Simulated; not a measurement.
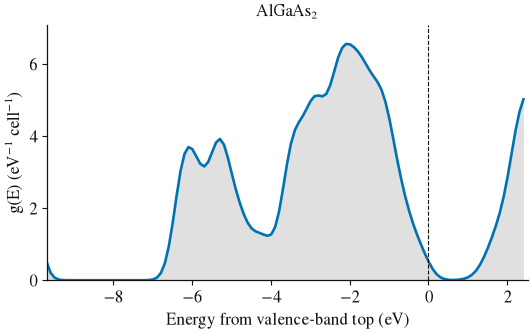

Density of states. Energies are counted from the top of the valence band. The DOS curve is built from the levels of the k mesh with Gaussians 0.55 eV wide, which also blur the band edges; ripples of that width can come from the mesh.

The input:

```
crystal:
  lattice:
    - [2.0064827372, 1.1584433485, 13.0907613416]
    - [-2.0064827372, 1.1584433485, 13.0907613416]
    - [0.0, -2.3168866969, 13.0907613416]
  atoms:
    - { symbol: Al, position: [0.9999750682, -2.49318e-05, -2.49318e-05] }
    - { symbol: Al, position: [0.249839719, 0.249839719, 0.249839719] }
    - { symbol: Ga, position: [0.4999472904, 0.4999472904, 0.4999472904] }
    - { symbol: Ga, position: [0.7501257926, 0.7501257926, 0.7501257926] }
    - { symbol: As, position: [0.3125166953, 0.3125166953, 0.3125166953] }
    - { symbol: As, position: [0.5625376785, 0.5625376785, 0.5625376785] }
    - { symbol: As, position: [0.8125224084, 0.8125224084, 0.8125224084] }
    - { symbol: As, position: [0.0625353477, 0.0625353477, 0.0625353477] }
kpoints:
  mp_grid: { grid: [8, 8, 8] }
  band_path:
    path:
      - [[0.0, 0.0, 0.0], [-0.5, -0.5, -0.5], [-0.5, -0.1718873641794, -0.8281126358206]]
      - [[-0.1718873641794, 0.1718873641794, -0.5], [-8.947827270811e-17, -2.308362585509e-16, -0.5], [0.0, 0.0, 0.0], [-1.205578203739e-16, 0.3359436820897, -0.3359436820897]]
      - [[-0.3359436820897, -1.789565454162e-16, -0.6640563179103], [-0.5, -1.082775524948e-16, -0.5], [0.0, 0.0, 0.0]]
    npoints: 10
hamiltonian:
  xc: pbe
scf:
  occupations: { method: fermi_dirac, width: 0.02 }
  n_extra_bands: 6
output:
  forces: true
  stress: true
  eigenvalues: true
```

System: AlGaAs$_{2}$ (ordered alloy on zincblende lattice), space group R3m (No. 160), 8 atoms in the primitive cell, relaxed with r2SCAN.

PBE, built-in PAW set, no spin polarisation, no spin-orbit coupling, 8×8×8 k mesh, 420 eV cutoff, Fermi-Dirac smearing of 0.02 eV.

Question: Is there a gap at the Fermi level, and how wide?

Answer: There is a gap; over the k points computed it is 0.99 eV (direct to within 0.02 eV).

Spin-orbit coupling is left out, which matters for As. LDA, GGA and most meta-GGA functionals understate gaps. The cell was built by a generator and needn't be a form met in nature.

Timing: the PBE band structure behind this (8 atoms in its input) took 21 s (wall time) on 4 threads of Arm Neoverse V2, with a peak memory of 0.77 GiB. Command: `dft run input.yaml --threads 4 --pin off --max-ram 6451MiB --backend cpu --events-out ev --progress --plain --runs-dir out`. The host was shared, so the time is rough. The program was a development build.
